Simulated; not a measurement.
# Calculations on Al49N47

## 1. Relaxation

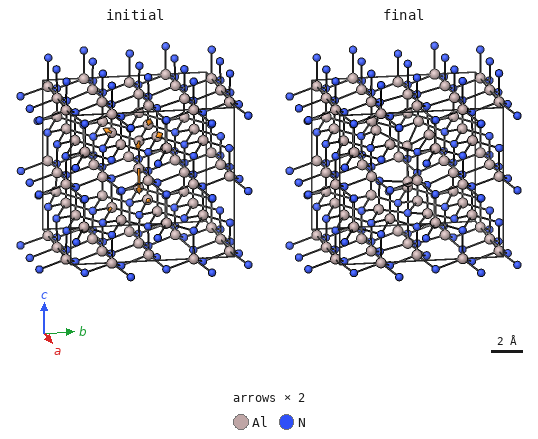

The structure of a defect cell of composition Al₄₉N₄₇ (cell charge +1) before (left) and after (right) a relaxation, at one scale. The orange arrows give the displacements, 2 times their true length.

A ball-and-stick model of the cell of the calculation (origin shifted), seen slightly off an axis.

Theory: DFT, PBEsol, PAW, plane waves. Settings: plane-wave cutoff 420 eV; k-point mesh 1 × 1 × 1; mesh shifted by (0.25, 0.25, 0.25); collinear spin; atoms relaxed in a fixed cell; force threshold 0.03 eV/Å; at most 80 steps.

Q: What changed between the two?

A: Over 7 geometry steps the energy falls by 11.463 eV per cell of the calculation. Largest force component: 14 eV/Å at the start, 0.029 eV/Å at the end. An Al atom moves most: 0.88 Å along −c. By element the largest moves are Al 0.88 Å, N 0.17 Å. The cell stays as it was. Among the contacts that change: Al–N 3.108 → 2.095 Å, Al–Al 1.846 → 2.387 Å, Al–Al 1.855 → 2.372 Å, Al–Al 1.914 → 2.371 Å. New near contacts form, among them: Al–N (3.11 → 2.09 Å). Bond angles that change, for instance: Al–Al–N 109.0° → 84.5°, Al–Al–N 109.3° → 86.1°, Al–N–Al 108.1° → 87.2°. Cost: 7.9 s on 1 × NVIDIA GB200 with 8 threads of Arm Neoverse-V2, peak memory 2 GiB.

Limits of the set-up: the cell is charged, on a uniform background, and energies carry no finite-size correction.

## 2. Relaxation

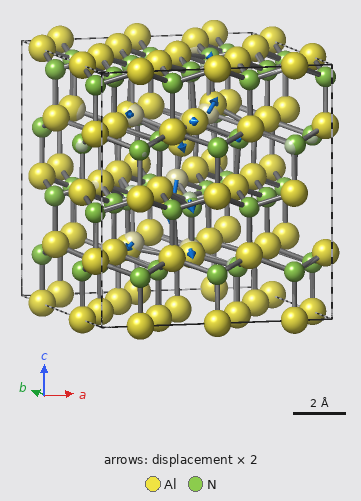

This is a relaxation of a defect cell of composition Al49N47. The starting structure is drawn faded, the final one solid; blue arrows show the displacements, 2 times their true length.

The picture is a ball-and-stick view of the cell of the calculation (origin shifted), seen slightly off an axis.

Theory: DFT, PBEsol, PAW, plane waves. (plane-wave cutoff 420 eV; k-point mesh 1 × 1 × 1; mesh shifted by (0.25, 0.25, 0.25); no spin polarisation; atoms relaxed in a fixed cell; force threshold 0.03 eV/Å; at most 80 steps)

Which element moves most?

Answer. Aluminium: up to 0.87 Å, against 0.31 Å for nitrogen.

What did the optimiser do to the structure, and how much energy did it gain?

Answer. After 14 geometry steps the energy has fallen by 10.349 eV per cell of the calculation. The largest force component goes from 13 to 0.018 eV/Å. The atom that moves furthest is an Al atom (0.87 Å roughly along [−1 0 −3]). By element the largest moves are Al 0.87 Å, N 0.31 Å. The lattice vectors keep their values. Some distances before and after: Al–N 3.108 → 2.149 Å, Al–Al 1.846 → 2.316 Å, Al–Al 1.855 → 2.298 Å, Al–Al 1.914 → 2.350 Å. New near contacts form, among them: Al–N (3.11 → 2.15 Å). Bond angles that change, for instance: Al–Al–N 106.5° → 71.1°, Al–Al–Al 111.3° → 136.1°, Al–N–Al 107.7° → 85.8°.

## 3. Defect

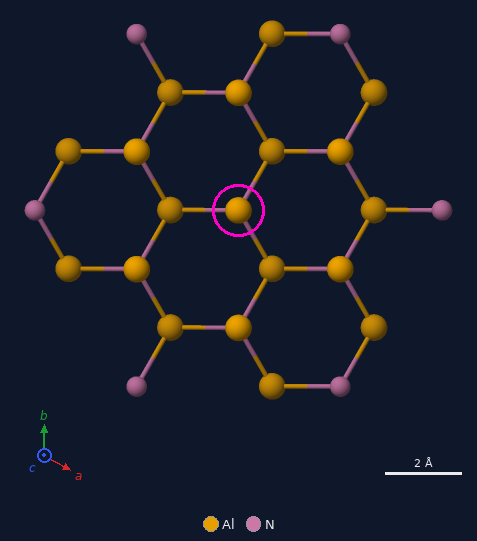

Perfect AlN. The picture is a ball-and-stick view of the atoms within 5.4 Å of one point, in a slice 4.2 Å thick across the line of sight, seen along the c axis.

These are results of DFT, PBEsol, PAW, plane waves, not measurements. Set-up: plane-wave cutoff 420 eV; k-point mesh 1 × 1 × 1; mesh shifted by (0.25, 0.25, 0.25); no spin polarisation. Fermi-Dirac smearing of 0.01 eV. A uniform background neutralises the charged cell. The axes drawn are those of the host's conventional cell.

A nitrogen atom is replaced by aluminium at the ringed place, in charge state −2. The supercell has 96 sites, and the atoms are relaxed at the host's cell.

### Predict the relaxed surroundings of the defect.

In the host the N atom has 4 Al at 1.89 to 1.90 Å; the Al atom ends with 5 Al at 2.27 to 2.54 Å. Of the host's atoms, an aluminium atom moves furthest from its site, by 0.82 Å. The Al atom itself moves about 0.27 Å from where it was put, the exact value depending on how a shift of the host is counted.

The relaxed defect, seen from the same direction:

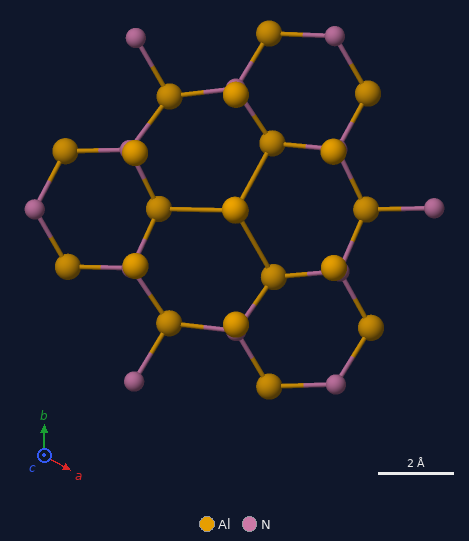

Limits of the set-up: the cell is charged, on a uniform background, and energies carry no finite-size correction.

## 4. Defect

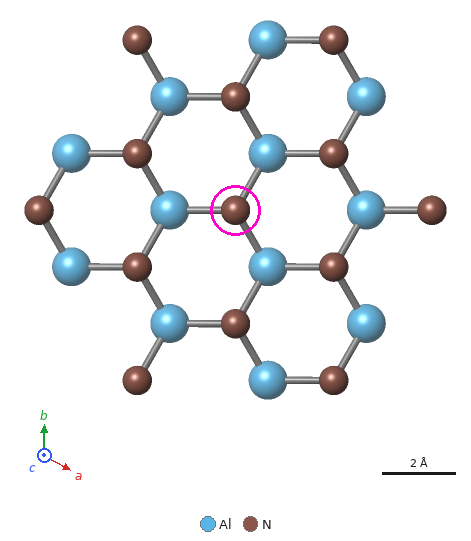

Perfect AlN. A ball-and-stick model of the atoms within 5.4 Å of one point, in a slice 3.4 Å thick across the line of sight, seen along the c axis.

The calculation used an electronic-structure code, DFT, PBEsol, PAW, plane waves. (plane-wave cutoff 420 eV; k-point mesh 1 × 1 × 1; mesh shifted by (0.25, 0.25, 0.25); no spin polarisation) Fermi-Dirac smearing of 0.01 eV. The axes drawn are those of the host's conventional cell.

A nitrogen atom is replaced by aluminium at the ringed place, in charge state 0. The supercell has 96 sites, and the atoms are relaxed at the host's cell.

Q: Predict the relaxed surroundings of the defect.

A: In the host the N atom has 4 Al at 1.89 to 1.90 Å; the Al atom ends with 4 Al at 2.30 to 2.35 Å, 1 N at 2.50 Å. Of the host's atoms, an aluminium atom moves furthest from its site, by 0.88 Å. The Al atom itself moves about 0.51 Å from where it was put, the exact value depending on how a shift of the host is counted.

The relaxed defect, seen from the same direction:

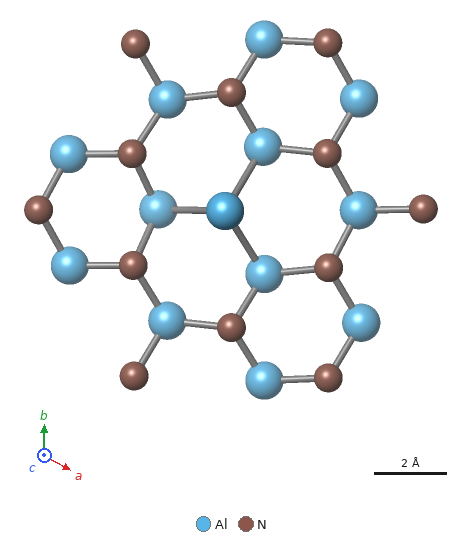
